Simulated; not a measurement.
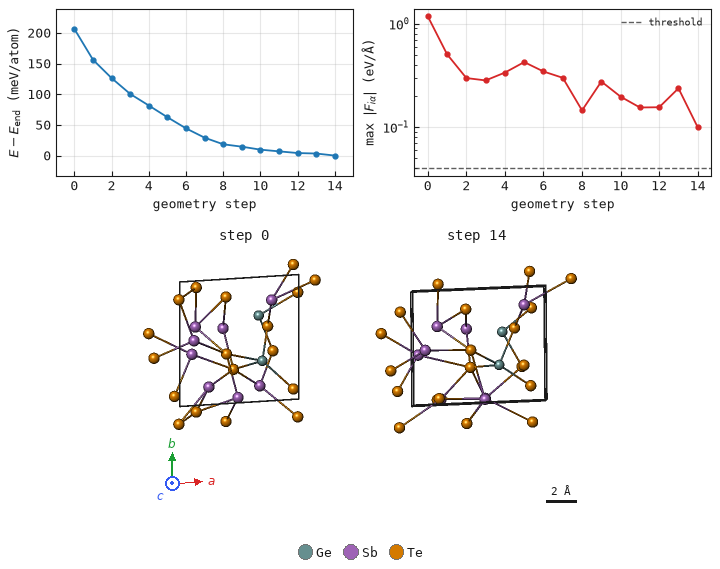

First and last geometry of a relaxation of an amorphous cell of composition GeSb4Te4 (coarse preliminary run), with the history of the run. Style: ball-and-stick. Shown: the cell of the calculation, reduced to other axes, along the c axis. Lengths and directions refer to the drawn axes.

Case: the last frame of the dynamics.

Level of theory: DFT PBE, scalar-relativistic, plane waves, PAW.

Input
```yaml
crystal:
  lattice:
    - [8.020447, 0.036569, -0.258236]
    - [0.036569, 8.872817, -0.127032]
    - [-0.258236, -0.127032, 8.385919]
  atoms:
    - { symbol: Ge, position: [0.6929279187, 0.5590791569, 0.6744865081] }
    - { symbol: Ge, position: [0.6623572209, 0.0492070854, 0.3087795019] }
    - { symbol: Sb, position: [0.100660216, 0.3913326938, 0.5872144558] }
    - { symbol: Sb, position: [0.7718964012, 0.6735502636, 0.1909184289] }
    - { symbol: Sb, position: [0.2435133843, 0.0268976065, 0.8586515587] }
    - { symbol: Sb, position: [0.6717449167, 0.068413298, 0.8741169068] }
    - { symbol: Sb, position: [0.1295444899, 0.6520776332, 0.3690723463] }
    - { symbol: Sb, position: [0.3623860349, 0.1952701133, 0.3939322472] }
    - { symbol: Sb, position: [0.488329877, 0.7307295576, 0.9574946828] }
    - { symbol: Sb, position: [0.1183704481, 0.9916492024, 0.4792511858] }
    - { symbol: Te, position: [0.3870175441, 0.4499306367, 0.1436948398] }
    - { symbol: Te, position: [0.991002103, 0.1064189548, 0.1424076829] }
    - { symbol: Te, position: [0.7377127463, 0.4271178885, 0.3992844167] }
    - { symbol: Te, position: [0.1370354099, 0.7933591911, 0.0527046726] }
    - { symbol: Te, position: [0.9542878307, 0.4368077231, 0.9160807019] }
    - { symbol: Te, position: [0.7818016409, 0.938732206, 0.5995099164] }
    - { symbol: Te, position: [0.3918164809, 0.7222068832, 0.6015014016] }
    - { symbol: Te, position: [0.4502823771, 0.2779535705, 0.7286948204] }
  symmetry: { detect: false }
basis:
  ecutwfc: 420
kpoints:
  mp_grid: { grid: [2, 2, 2], shift: [0.5, 0.5, 0.5] }
hamiltonian:
  xc: pbe
scf:
  occupations: { method: gaussian, width: 0.1 }
  lower_state_search: "off"
output:
  forces: true
  stress: true
  eigenvalues: true
relax:
  adjacent_minimum: "off"
  f_tol: 0.04
  max_steps: 70
  cell: { stress_tol: 0.3 }
```

Launched with:
```bash
dft run input.yaml --threads 2 --pin off --max-ram 5120MiB --backend cpu --events-out ev --progress --plain --runs-dir out
```

Did the run converge, and what did it change?

Answer. The run was cut off at its time limit before it had confirmed the relaxation, so the last structure need not be the relaxed one. The largest move relative to the cell is that of Sb6, 1.29 Å roughly along [−3 −2 0]. Largest moves by element: Sb 1.29 Å, Ge 1.15 Å, Te 0.97 Å. The drawn cell changes as follows: a 8.025 → 8.979 Å (+11.9 %), b 8.391 → 7.707 Å (−8.2 %), c 8.874 → 8.546 Å (−3.7 %), α 88.3° → 87.0°, β 89.5° → 87.9°, γ 86.4° → 88.1°; the volume changes by −1.0 %. Near-neighbour distances that change, for instance: Ge2–Te17 4.514 → 2.969 Å, Sb8–Te17 4.591 → 3.418 Å, Sb4–Te12 4.280 → 3.157 Å, Sb6–Te11 4.675 → 3.574 Å. New bonds form, among them: Ge2–Te17 (4.51 → 2.97 Å), Sb3–Sb10 (3.64 → 3.01 Å), Sb4–Te12 (4.28 → 3.16 Å). Bond angles that change, for instance: Sb5–Te14–Sb7 150.5° → 108.1°, Sb4–Sb9–Te14 123.2° → 154.8°, Te11–Sb8–Te18 116.9° → 87.7°. Over 14 geometry steps the energy falls by 206 meV per atom. The largest force component goes from 1.2 to 0.099 eV/Å. Pressure: 1.55 GPa at the start and −0.07 GPa at the end.

```
step  E − E(0), meV/atom  largest force component, eV/Å  pressure, GPa  volume, Å³/atom
   0                0.00                         1.1789           1.55           33.114
   1              -50.20                         0.5063          -0.53           33.889
   2              -80.05                         0.2982          -0.32           33.365
   3             -105.88                         0.2829          -0.24           33.092
   4             -124.71                         0.3369          -0.01           32.778
   5             -143.84                         0.4254           0.16           32.645
   6             -162.00                         0.3451          -0.04           32.755
   7             -177.17                         0.2998          -0.05           32.759
   8             -187.91                         0.1451          -0.06           32.727
   9             -191.80                         0.2760           0.13           32.661
  10             -196.66                         0.1969           0.02           32.367
  11             -199.43                         0.1548           0.14           32.228
  12             -202.18                         0.1557          -0.06           32.393
  13             -202.97                         0.2373           0.27           32.627
  14             -206.31                         0.0994          -0.07           32.767
```

Limits of the set-up: the periodic images lie only 8.0 Å apart, so the values are limited by the cell's size.

Run time: the PBE cell relaxation behind this (18 atoms in its input) was stopped at its time limit after 14 min of wall time on 2 threads of Intel Xeon at 2.5 GHz (Skylake/Cascade Lake), with a peak memory of 1.4 GiB. The host was shared, so the time is rough. The program was a development build.
